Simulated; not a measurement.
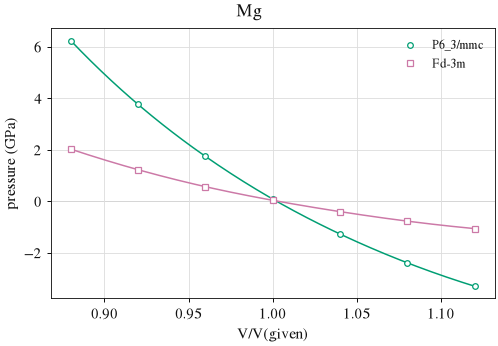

The plot gives the computed pressure against V/V(given), with one curve for each structure, for Mg.

Method: plane-wave DFT, scalar-relativistic PAW made under PBE with cores redone for the functional, no dispersion; the given relaxed cell is scaled uniformly, energy at zero smearing counts from the unscaled cell, pressure at the given Fermi-Dirac smearing is positive in compression. Level: PBEsol, no spin polarisation.

- wave cutoff: 420 eV
- smearing width: 0.1 eV

Settings that differ: P6_3/mmc: k mesh 19×19×10; Fd-3m: k mesh 9×9×9; V(given) differs: P6_3/mmc 22.50 Å³/atom, Fd-3m 38.86 Å³/atom.

The numbers behind the figure:

P6_3/mmc:
| V/V(given) | pressure (GPa) |
| --- | --- |
| 0.88 | 6.24 |
| 0.92 | 3.76 |
| 0.96 | 1.74 |
| 1.00 | 0.08 |
| 1.04 | −1.28 |
| 1.08 | −2.40 |
| 1.12 | −3.31 |

Fd-3m:
| V/V(given) | pressure (GPa) |
| --- | --- |
| 0.88 | 2.02 |
| 0.92 | 1.22 |
| 0.96 | 0.56 |
| 1.00 | 0.03 |
| 1.04 | −0.41 |
| 1.08 | −0.78 |
| 1.12 | −1.07 |

Cost: 14 timed runs behind this (PBEsol equation of state; inputs of 2 atoms) needed 0.94 to 1.3 s of wall time each (median 1.1 s), on 2 to 4 threads (processor not recorded). The program was a development build.
